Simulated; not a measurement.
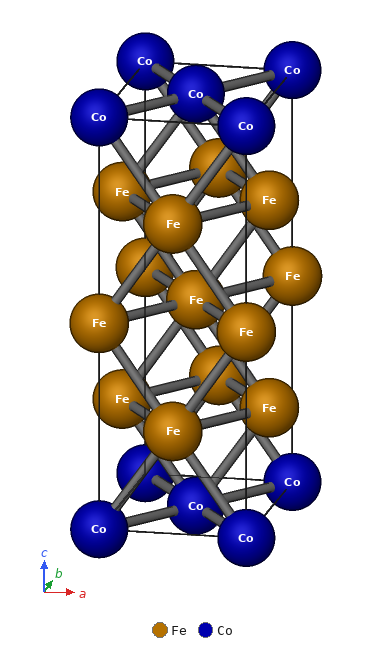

Ball-and-stick drawing of the structure, looking slightly off an axis. The conventional unit cell is outlined; an atom on or near a face, edge or corner is repeated at each equivalent position. Cell: a = 2.84 Å, b = 4.03 Å, c = 8.06 Å, α = 90.00°, β = 90.00°, γ = 90.00°.

Starting structure: a structure type filled with these elements by a generator (whether the compound takes this form wasn't checked). Earlier steps of the study may have refined or changed the cell and positions. It was the input of a calculation with the program.

Explain the picture.

Answer. Chemical formula Fe$_{3}$Co. The atoms follow space group Cmmm (No. 65); the Bravais lattice is base-centred orthorhombic. Cell content 6 Fe, 2 Co; Z = 2. About every Co there are four Fe and four Co in a cubic arrangement (about 2.5 Å to Fe, 2.5 Å to Co). Fe takes two kinds of site: 4l with six Fe and two Co in a cubic arrangement (about 2.5 Å to Fe, 2.5 Å to Co); 2d with eight Fe in a cubic arrangement at about 2.5 Å. Some metal-metal contacts may not be counted. The bonds build a three-dimensional framework.

Level of theory and settings: DFT PBE, scalar-relativistic, plane waves, PAW, plane-wave cutoff 420 eV, k-points about 0.14 Å⁻¹ apart, Gaussian smearing of 0.1 eV, collinear spins.

Which atoms carry magnetic moments in this run, and how do they order?

Answer. The state reached is ferromagnetic. Sizes: Fe 2.4 to 2.5 μB and Co 1.9 μB; net moment 9.2 μB in the run's cell of 4 atoms.

What is the band gap, if any?

Answer. No gap: in this calculation bands cross the Fermi level.

Predict the Bader charges.

Answer. Fe -0.01 to +0.05 e; Co -0.10 e.

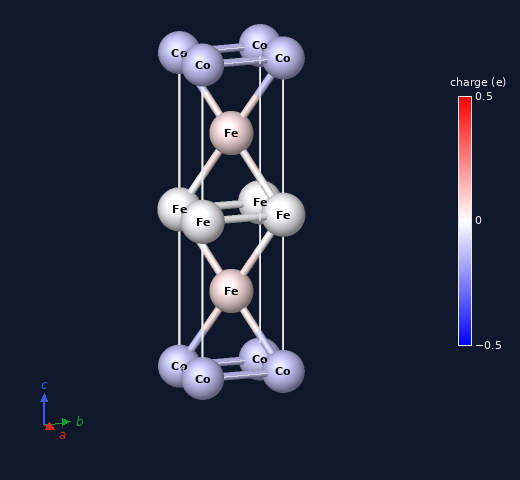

The atoms coloured by those charges. The run's cell of 4 atoms is drawn, so axes and origin can differ from the first picture.

Are forces and stress small enough to call this relaxed?

Answer. Yes. All forces vanish to within 0.01 eV/Å. The pressure is 0.0 GPa, close to zero.

Timing: the run behind this (4 atoms in its input, 2 SCF iterations) took 31 s on 4 threads of Intel Xeon 6975P-C (Granite Rapids), with a peak memory of 1.5 GiB. Command: `dft run input.yaml --threads 4 --pin off --max-ram 8192MiB --backend cpu --events-out ev --progress --plain --runs-dir out`. The host was shared, so the time is rough. The program was a development build.
